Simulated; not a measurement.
System: MoW.

The calculation's input:

```
crystal:
  lattice:
    - [3.1717494091, 0.0, 0.0]
    - [0.0, 3.1717494091, 0.0]
    - [0.0, 0.0, 3.1717494091]
  atoms:
    - { symbol: Mo, position: [0.0, 0.0, 0.0] }
    - { symbol: W, position: [0.5, 0.5, 0.5] }
basis:
  ecutwfc: 420
kpoints:
  mp_grid: { grid: [18, 18, 18] }
  band_path:
    path:
      - [[0.0, 0.0, 0.0], [0.0, 0.5, 0.0], [0.5, 0.5, 0.0], [0.0, 0.0, 0.0], [0.5, 0.5, 0.5], [0.0, 0.5, 0.0]]
      - [[0.5, 0.5, 0.5], [0.5, 0.5, 0.0]]
    npoints: 14
hamiltonian:
  xc: pbe
scf:
  occupations: { method: gaussian, width: 0.1 }
  n_extra_bands: 6
output:
  forces: true
  stress: true
  eigenvalues: true
  populations: true
  dos: { projected: true, de: 0.02, nscf_kmesh: { grid: [22, 22, 22] } }
  bader: true
  write_density: true
  write_potential: true
  elf: true
  volumetric_format: npy
```

Command:

```sh
dft run input.yaml --threads 1 --pin off --max-ram 2560MiB --backend cpu --events-out ev --progress --plain --runs-dir out
```

Below, planes, directions and counts refer to the conventional cell (a = 3.17 Å, b = 3.17 Å, c = 3.17 Å, α = 90.00°, β = 90.00°, γ = 90.00°).

Space group Pm-3m; a structure generated by program, which may or may not match a known phase; computed without spin polarisation.

All numbers below come from an electronic-structure code, DFT PBE, scalar-relativistic, plane waves, PAW.

### Predict the valence pseudo-density and electron localisation function between the atoms.

Mo–W (2.75 Å): the density is about 0.39 e/Å³ at the midpoint; the ELF is about 0.35 at the midpoint.
Bader's partition of the density gives Mo +0.04 and W −0.04 e.

### Does the calculation make it a metal, or give it a gap?

It has no gap at the Fermi level at this level of theory.

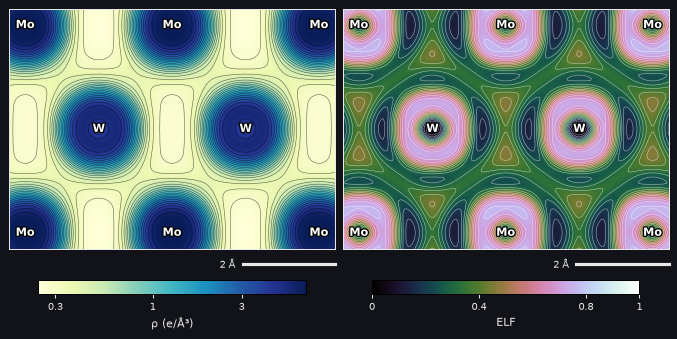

Computed valence pseudo-density and electron localisation function on the (110) plane of the conventional cell, in this order. 

Cost: the PBE single point behind this (2 atoms in its input) needed 97 s (wall time) on one thread of Intel Xeon at 2.5 GHz (Skylake/Cascade Lake), with a peak memory of 0.44 GiB. The host was shared with other jobs. The program was a development build.
